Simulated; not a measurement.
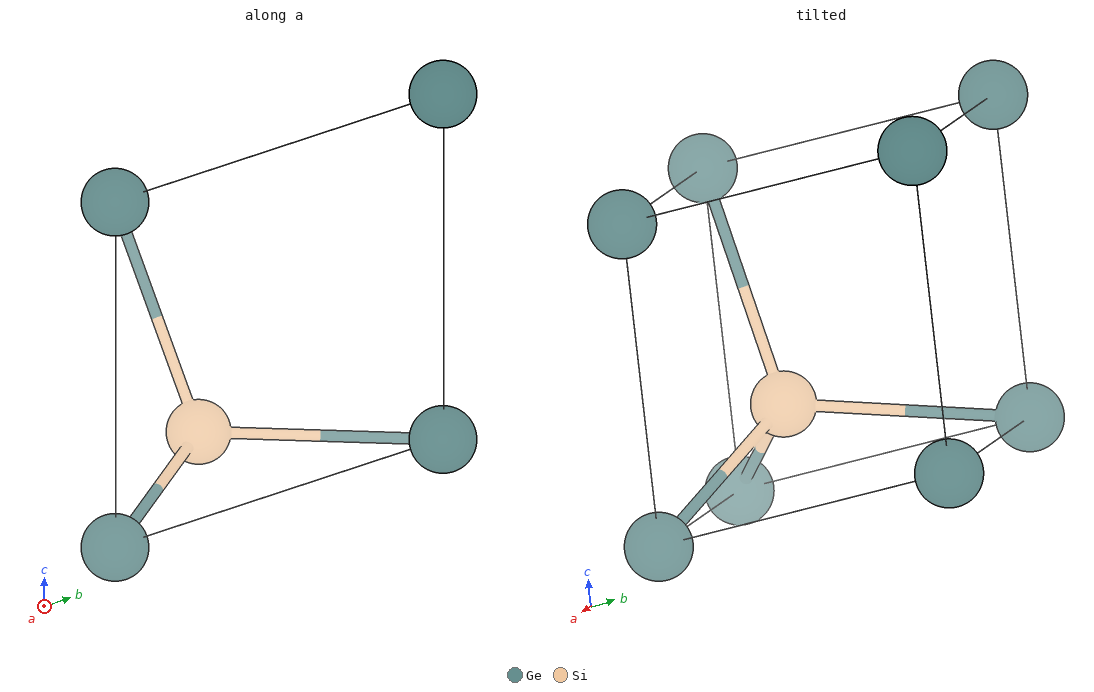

Ball-and-stick drawing of the structure, looking along the a axis and slightly off an axis. One simulation cell is framed, with atoms on its boundary repeated.

Full input:
```yaml
crystal:
  lattice:
    - [-0.1242750462, 2.7897223575, 2.7897223575]
    - [2.7897223575, -0.1242750462, 2.7897223575]
    - [2.7897223575, 2.7897223575, -0.1242750462]
  atoms:
    - { symbol: Ge, position: [-0.0024759485, -0.0024759485, -0.0024759485] }
    - { symbol: Si, position: [0.2524759485, 0.2524759485, 0.2524759485] }
kpoints:
  mp_grid: { grid: [6, 6, 6] }
  band_path:
    path:
      - [0.0, 0.0, 0.0]
      - [-0.5, -0.5, 0.0]
      - [-0.375, -0.375, 0.25]
      - [-0.375, 0.0, 0.375]
      - [0.0, 0.0, 0.5]
      - [-0.5, -0.25, 0.25]
      - [-0.4, -0.4, 0.0]
    npoints: 1
hamiltonian:
  xc: hse06
scf:
  occupations: { method: fermi_dirac, width: 0.02 }
  n_extra_bands: 4
output:
  forces: true
  stress: true
  eigenvalues: true
```

Setup: DFT, HSE06, plane waves, PAW; an energy cutoff of 420 eV, k-grid 6×6×6, Fermi-Dirac smearing of 0.02 eV, no spin polarisation.

### Does it come out as a metal, or with a gap?

A semiconductor at this level, with a gap of 0.30 eV, indirect; the smallest direct gap is 1.11 eV.

### How far is the cell from zero pressure?

The computed pressure is -5.6 GPa (stretched: it would shrink).

Source of the structure: a structure type filled with these elements by a generator (whether the compound takes this form wasn't checked). The cell was then strained or its atoms displaced on purpose. It was run through an electronic-structure code as a DFT input.

At this level of theory the cell isn't at rest (stretched, at -6 GPa), so its distances can differ from those at equilibrium, the more so the softer the solid.

Time and hardware: the HSE06 single point behind this (2 atoms in its input) took 64 s of wall time on 4 threads (processor not recorded). The program was a development build.
